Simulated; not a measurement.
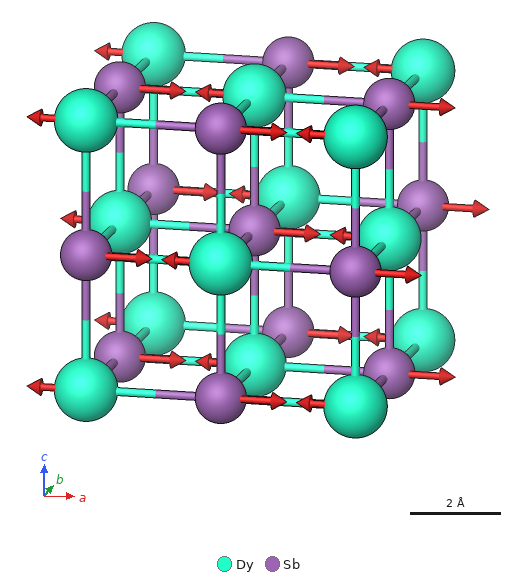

One vibrational mode of crystalline DySb (a generated structure) at the zone centre. Displacements are drawn as red arrows; their common scale and sign are arbitrary. Style: ball-and-stick. Shown: the conventional cell (4 times the calculation's cell), slightly off an axis. Lengths and directions refer to the drawn axes.

The calculation used DFT PBE, scalar-relativistic, plane waves, PAW; 4f electrons in the core of a trivalent norm-conserving potential.

The input:
```yaml
crystal:
  lattice:
    - [0.0, 3.0938294576, 3.0938294576]
    - [3.0938294576, 0.0, 3.0938294576]
    - [3.0938294576, 3.0938294576, 0.0]
  atoms:
    - { symbol: Dy, position: [0.0, 0.0, 0.0] }
    - { symbol: Sb, position: [0.5, 0.5, 0.5] }
basis:
  ecutwfc: 630
kpoints:
  mp_grid: { grid: [16, 16, 16] }
hamiltonian:
  xc: pbe
  pseudopotentials:
    kind: paw
    paw: { Dy: "pseudopotentials/pbe/nc/lanthanide_3plus/Dy.nc.paw" }
scf:
  occupations: { method: fermi_dirac, width: 0.15 }
output:
  eigenvalues: true
phonons:
  method: dfpt
  eigenvectors: true
```

Command:
```bash
dft run input.yaml --threads 1 --pin off --max-ram 2560MiB --backend cpu --events-out ev --progress --plain --runs-dir out
```

The frequencies depend somewhat on the k-mesh and the smearing.

> What mode is this, and where does it lie in the spectrum?

This is the T₁u mode (triply degenerate; one member of the set is drawn) at 139 cm⁻¹, the only optical level, infrared-active by symmetry. The Sb sublattice moves against the Dy sublattice, along a; the kinetic energy is shared as Sb 57 %, Dy 43 %. In this calculation the crystal has no gap, so free carriers would screen its infrared response.

The PBE phonon run behind this needed 3 min (wall time) on one thread of Arm Neoverse V1, with a peak memory of 1.7 GiB. The host was shared, so the time is rough. The program was a development build.
